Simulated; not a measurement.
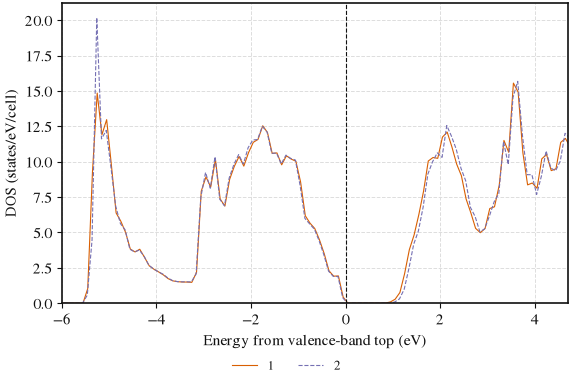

Total densities of states of Al5InSb6, space group P-4m2, 12 atoms in the cell, by two methods on the same cell. Each is counted from its own valence-band top.

### Which curve is which? The methods: LDA, PBE.

1 is LDA; 2 is PBE. LDA gives a gap of 0.70 eV and PBE gives a gap of 0.88 eV.

Settings. LDA: DFT LDA, scalar-relativistic, plane waves, PAW, no spin polarisation, 6×6×2 k mesh, 420 eV cutoff, Gaussian smearing of 0.02 eV. PBE: DFT PBE, scalar-relativistic, plane waves, PAW, no spin polarisation, 6×6×2 k mesh, 420 eV cutoff, Gaussian smearing of 0.02 eV.

The structure is an invented one, so it need not be a known or stable phase. Spin-orbit coupling is left out, which matters for Sb.

Timing: of two timed runs behind this (inputs of 12 atoms), the shorter took 4.9 min of wall time and the longer 5.1 min, on one thread of Intel Xeon Platinum 8259CL (Skylake/Cascade Lake). The hosts were shared, and the program was a development build.
